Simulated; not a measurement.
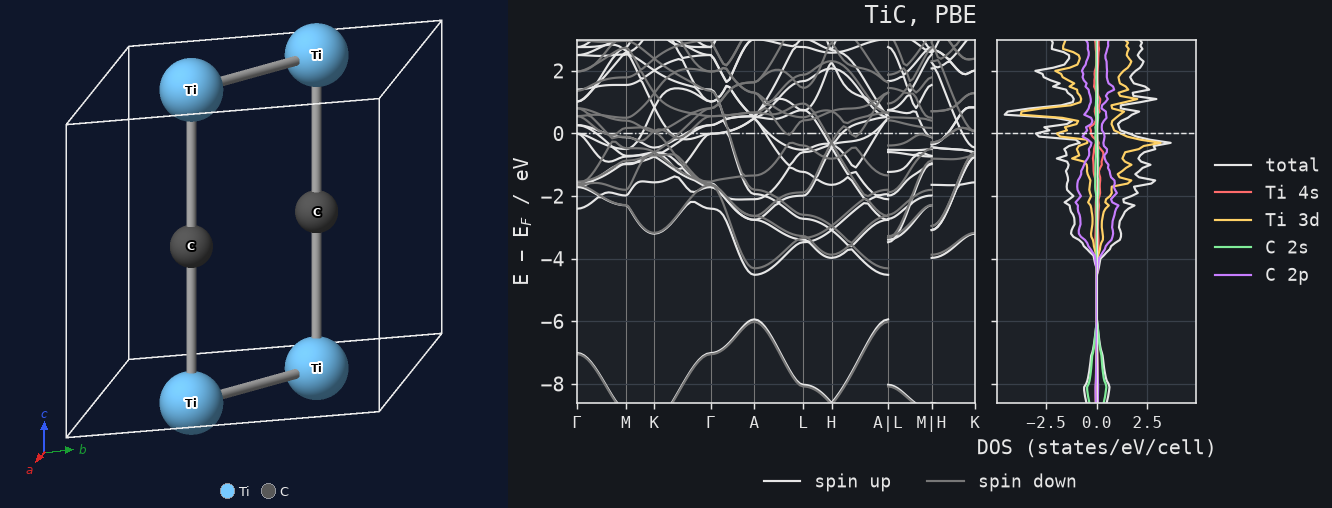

Describe the figure.

Band structure and density of states of TiC, space group P6/mmm (No. 191), 4 atoms in the cell, beside the structure. Method: DFT PBE, scalar-relativistic, plane waves, PAW, spin-polarised, 12×12×12 k mesh, Gaussian smearing of 0.1 eV. Energies are counted from the Fermi level. The partial curves are projected on Löwdin-orthogonalised atomic shells. Spin-down states are drawn negative.

A metal: bands cross the Fermi level along this path. Bands cross the Fermi level on every line of the path. At A the nearest levels lie 1.34 eV below and 0.48 eV above the Fermi level. The density of states at the Fermi level is about 4.1 per eV and cell (mean within 0.25 eV), or 1 per atom.

The structure is an invented one, so it need not be a known or stable phase.

The run behind this (4 atoms in its input, 2 SCF iterations) needed 74 s of wall time on one thread of Arm Neoverse V2, with a peak memory of 0.58 GiB. The host was shared, so the time is rough. The program was a development build.
